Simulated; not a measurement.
# Calculations on HCl

## 1. Relaxation

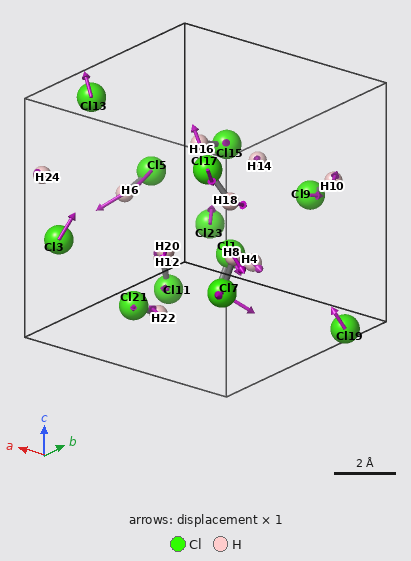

A relaxation of an amorphous cell of composition HCl. The starting structure is drawn; purple arrows show the displacements, at their true length.

Style: ball-and-stick. Shown: the cell of the calculation, from a free direction.

The cell holds 12 HCl. The run prepares the start of a later molecular dynamics calculation, from a guessed geometry.

Computed with DFT PBE-D3(BJ), scalar-relativistic, plane waves, PAW. (plane-wave cutoff 420 eV; k-point mesh 1 × 1 × 1; occupations fermi dirac; smearing width 0.05 eV; no spin polarisation; atoms relaxed in a fixed cell; force threshold 0.3 eV/Å; at most 15 steps)

Q: Describe the change and its energy.

A: The atom that moves furthest is an H atom (1.45 Å along [−2 1 −1]). By element the largest moves are H 1.45 Å, Cl 1.39 Å. The cell stays as it was. Near-neighbour distances that change, for instance: Cl–H 1.280 → 1.327 Å, Cl–H 1.280 → 1.303 Å. After 13 accepted moves (14 points after the start) the energy has fallen by 102 meV per atom. The largest force component goes from 0.9 to 0.03 eV/Å. 1 step only repeated the SCF at the same geometry. The forces were under the threshold at step 9 (counted from 0), but the run went on from there.

Limits of the set-up: the periodic images lie only 8.5 Å apart, so the values are limited by the cell's size.

## 2. Dynamics

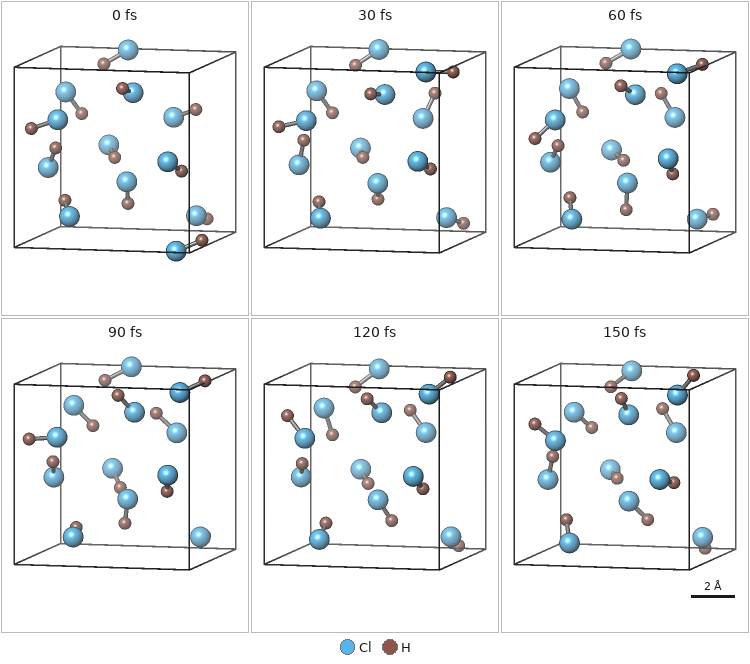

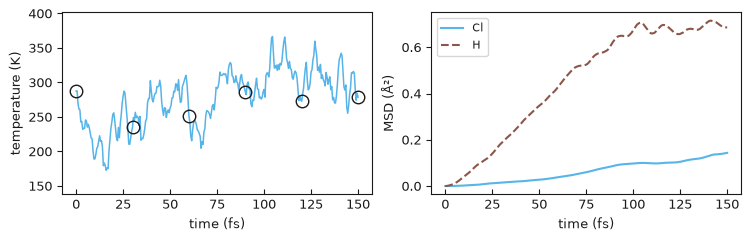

A Born-Oppenheimer molecular dynamics run of a periodic cell with 12 HCl at 1.187 g/cm³, 150 fs long. Frames and the history of the run. Style: ball-and-stick. Shown: the simulation cell, slightly off an axis. Atoms that leave the cell re-enter on the other side.

Computed with DFT PBE-D3(BJ), scalar-relativistic, plane waves, PAW. Settings: plane-wave cutoff 420 eV; k-point mesh 1 × 1 × 1; Fermi-Dirac smearing 0.05 eV; Langevin thermostat (NVT); set temperature 300 K; time step 0.5 fs; friction 0.02 per fs.

Describe the run.

Answer. The mean temperature in the second half is 306 K (standard deviation 22 K). The potential energy in the second half lies on average 29.0 meV per atom above the first frame. In the second half of the run the atoms are, in the root-mean-square, this far from where they began (common drift taken out): H 0.81 Å, Cl 0.32 Å. The heavy atoms stay within a fraction of a molecule's size of their starting places, while the hydrogen atoms travel further, as molecules turn; so short a run doesn't tell a liquid from a solid.

Limits of the set-up: the periodic images lie only 8.5 Å apart, so the values are limited by the cell's size.

The run took 12 min on 1 thread of Arm Neoverse V1 (shared host), peak memory 0.53 GiB.

## 3. Dynamics

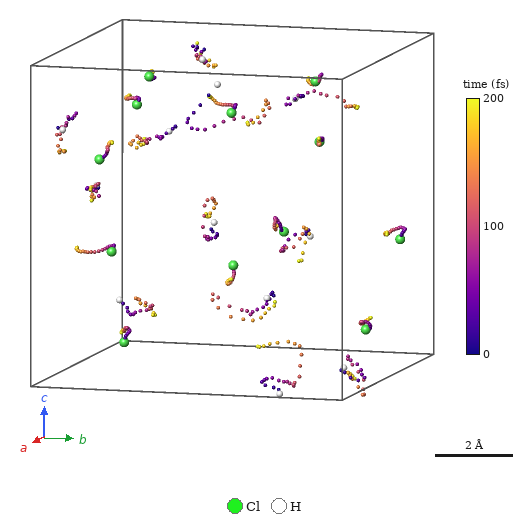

Molecular dynamics of a periodic cell with 12 HCl at 1.187 g/cm³, 200 fs long. It starts from the last geometry of an earlier run, with fresh velocities. Dots mark each atom's position at evenly spaced times, coloured by time; spheres stand at the starting positions. Seen slightly off an axis in the simulation cell.

Theory: DFT PBE-D3(BJ), scalar-relativistic, plane waves, PAW. Run with plane-wave cutoff 420 eV; k-point mesh 1 × 1 × 1; Fermi-Dirac smearing 0.05 eV; Langevin thermostat (NVT); set temperature 300 K; time step 0.5 fs; friction 0.02 per fs.

Q: Describe the motion.

A: In the second half of the run the atoms are, in the root-mean-square, this far from where they began (common drift taken out): H 1.07 Å, Cl 0.46 Å. The heavy atoms stay within a fraction of a molecule's size of their starting places, while the hydrogen atoms travel further, as molecules turn; so short a run doesn't tell a liquid from a solid. The mean temperature in the second half is 333 K (standard deviation 62 K). The potential energy in the second half lies on average 1.5 meV per atom above the first frame.

Limits of the set-up: the periodic images lie only 8.5 Å apart, so the values are limited by the cell's size.
